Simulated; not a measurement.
System: LiScS₂, space group R-3m (No. 166), 4 atoms in the primitive cell, relaxed with r2SCAN.

```xyz
4
Lattice="1.8452 1.0653 6.0766 -1.8452 1.0653 6.0766 0.0000 -2.1306 6.0766" Properties=species:S:1:pos:R:3 pbc="T T T"
Li    1.8452    1.0653    6.0766
Sc    0.0000    0.0000    9.1149
S     0.0000    0.0000    4.4954
S     0.0000    0.0000   13.7344
```

Method: PBE, built-in PAW set, no spin polarisation, no spin-orbit coupling, 8×8×8 k mesh, 420 eV cutoff, Fermi-Dirac smearing of 0.02 eV.

What does the calculation give for the electronic structure?

There is a gap; over the k points computed it is 1.51 eV (indirect; the smallest direct gap on the k mesh is 2.42 eV). Within the window shown, the tallest peak of the filled states lies 1.7 eV under the valence-band top, at about 5.1 states per eV and cell.

LDA, GGA and most meta-GGA functionals understate gaps. The cell was built by a generator and needn't be a form met in nature.

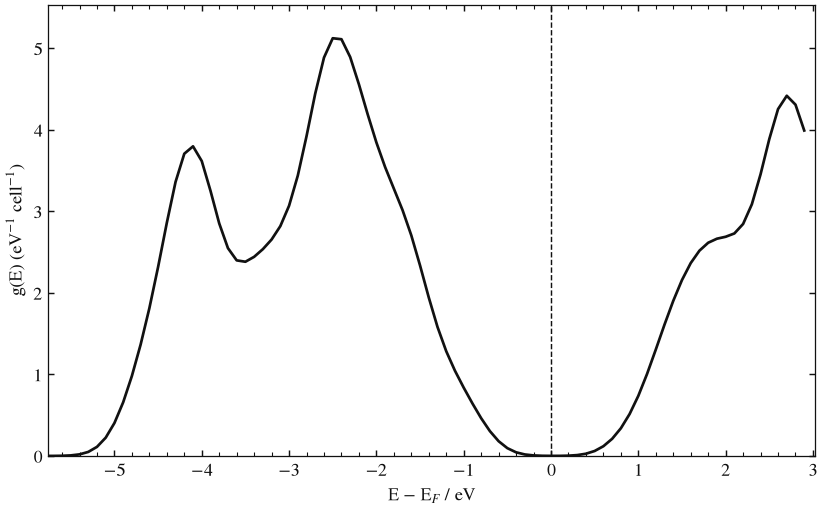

Density of states. Energies are counted from the Fermi level. The DOS curve is built from the levels of the k mesh with Gaussians 0.55 eV wide, which also blur the band edges; ripples of that width can come from the mesh.

Cost: the PBE band structure behind this (4 atoms in its input) needed 3.7 s on 2 threads (processor not recorded). The program was a development build.
